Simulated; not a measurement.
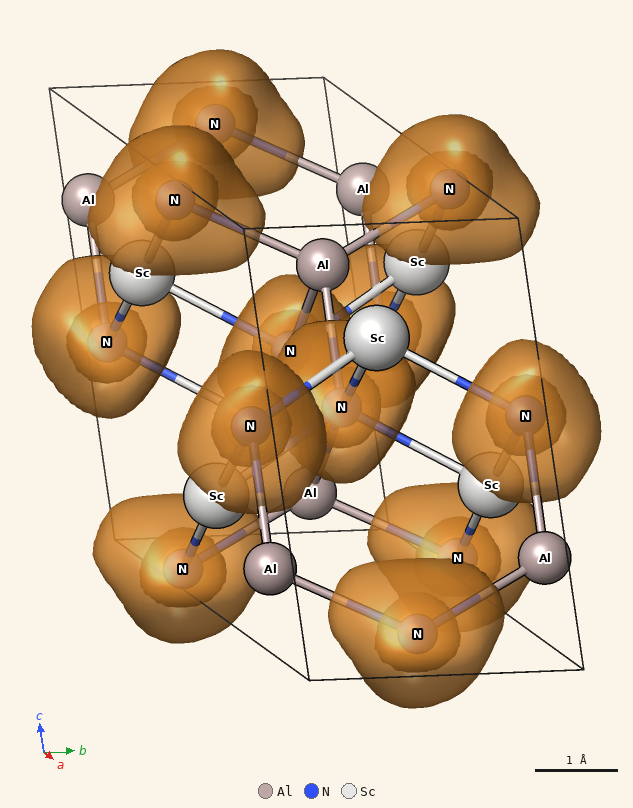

ScAlN₂. Isosurface of the ELF at 0.75 (orange), seen slightly off an axis. Only the valence region is drawn (cores and ρ < 0.01 e/Å³ removed). Sticks mark near contacts.

Space group C2/m; started from the ordered alloy on wurtzite lattice prototype, which need not be the ambient phase.

Method: DFT, r2SCAN, plane waves, PAW.

Core electrons are frozen (PAW), and the valence fields are smoothed inside the atomic spheres.

Q: Identify the bonds, lone pairs and shells in this picture.

A: The ELF exceeds this value in eight regions on N in which the atom's valence shell and bonds are merged, counted in one cell of 16 atoms. Any copies at cell faces, edges or corners count once. Profiles from the grid: Al–N (1.91 Å): the ELF peaks at about 0.85 in the valence shell of N, 0.7 Å from its nucleus, and is about 0.85 at the midpoint. Sc–N (2.07 Å): the ELF peaks at about 0.80 in the valence shell of N, 0.6 Å from its nucleus, and is about 0.20 at the midpoint: no shared electron pair shows on this line.

The r2SCAN single point behind this (8 atoms in its input) took 15 s of wall time on 4 threads of Arm Neoverse V2, with a peak memory of 1 GiB. The command was `dft run input.yaml --threads 4 --pin off --max-ram 6451MiB --backend cpu --events-out ev --progress --plain --runs-dir out`. The host was shared with other jobs. The program was a development build.
